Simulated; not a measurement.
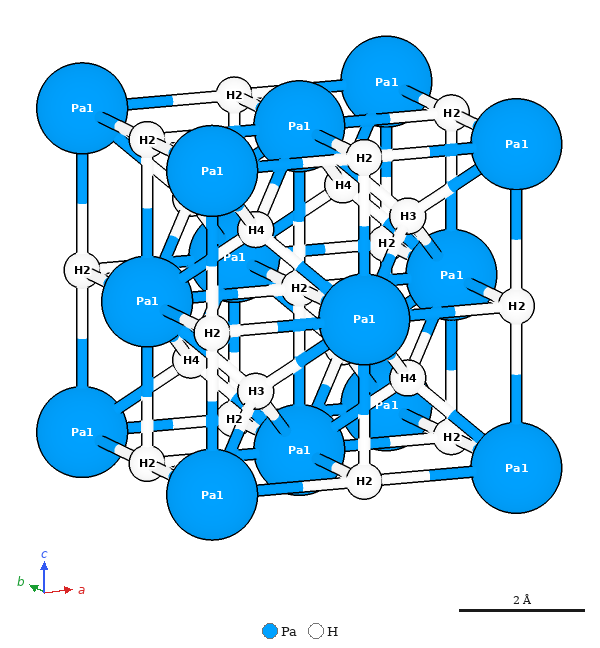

This is solid PaH3 (built on the BiF3 type). A ball-and-stick model of the conventional cell (4 times the calculation's cell), seen slightly off an axis. Lengths and directions refer to the drawn axes.

The calculation used an electronic-structure code, DFT PBE, scalar-relativistic, plane waves, PAW. (plane-wave cutoff 420 eV; k-point mesh 12 × 12 × 12; occupations gaussian; smearing width 0.05 eV; collinear spin)

Now this is done to it. The cell is strained by +0.5 % along [1 0 1], −0.5 % along [1 0 −1], none along the third axis (volume 0.0 %), the atoms keeping their fractional coordinates. No relaxation follows.

Q: What does the calculation give for the changed structure?

A: The energy changes by less than 1 meV per atom. The pressure goes from 0.0 to 0.0 GPa. The principal stresses (compression positive) are 0.5 GPa along [1 0 −1], 0.1 GPa along b, −0.5 GPa along [1 0 1]. The largest forces, 0.028 eV/Å, act on H3 and H4. The absolute magnetisation stays at 2.01 μB per cell. Near-neighbour distances before and after: H–Pa 2.295 → 2.288 to 2.303 Å. The space group (tolerance 0.01 Å) goes from Fm-3m (No. 225) to Immm (No. 71).

Run times: of two timed runs behind this (PBE single point; inputs of 4 atoms), the shorter took 4.6 s of wall time and the longer 17 s, on 2 threads of Intel Xeon Platinum 8488C (Sapphire Rapids). The hosts were shared, so the times are rough. The program was a development build.
